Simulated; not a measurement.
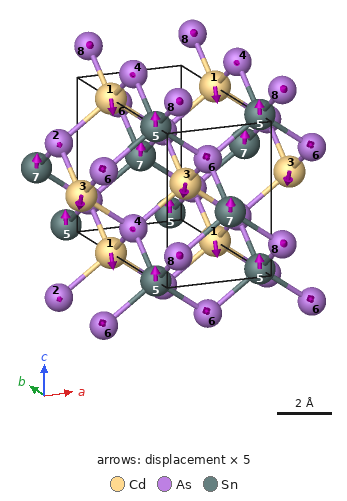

A relaxation of a crystal of CdSnAs2 (a generated structure, set up in Pmn2_1). The starting structure is drawn; purple arrows show the displacements (the part carried along by the change of the cell is left out), magnified 5 times.

Style: ball-and-stick. Shown: the cell of the calculation, slightly off an axis.

All numbers below come from DFT, PBEsol, plane waves, PAW. Settings: plane-wave cutoff 420 eV; k-point mesh 6 × 4 × 4; occupations fermi dirac; smearing width 0.03 eV; no spin polarisation; cell and atoms relaxed; force threshold 0.01 eV/Å; at most 120 steps.

Q: What did the optimiser do to the structure, and how much energy did it gain?

A: Over 5 accepted moves (6 points after the start) the energy falls by 43.2 meV per atom. Largest force component: 0.74 eV/Å at the start, 0.0066 eV/Å at the end. Pressure: 4.52 GPa at the start and 0.00 GPa at the end. At 1 point the geometry stayed and the basis and grid were re-selected for the new cell (energy shift of 0.4 meV per atom at most each time). The largest moves relative to the cell, 0.13 Å, are those of Cd1 and Cd3. Cd1 goes along [0 −1 −3]. Largest moves by element: Cd 0.13 Å, Sn 0.12 Å, As 0.07 Å. The volume changes by +7.4 %, with a 4.202 → 4.326 Å (+3.0 %), b 8.404 → 8.585 Å (+2.2 %), c 5.942 → 6.069 Å (+2.1 %). Among the contacts that change: Cd1–As8 2.573 → 2.707 Å, Sn5–As6 2.573 → 2.691 Å, As6–Sn7 2.573 → 2.648 Å, As2–Cd3 2.573 → 2.621 Å. Bond angles that change, for instance: As4–Cd1–As8 109.5° → 103.8°, As2–Sn7–As6 109.5° → 114.9°, As2–Cd1–As2 109.5° → 113.4°. The space group stays Pmn2_1 (No. 31).

The PBEsol relaxation behind this (8 atoms in its input) took 92 s (wall time) on 2 threads of AMD EPYC 7R13 (Zen 3), with a peak memory of 1 GiB. The command was `dft run input.yaml --threads 2 --pin off --max-ram 20275MiB --backend cpu --events-out ev --progress --plain --runs-dir out`. The host was shared with other jobs. The program was a development build.
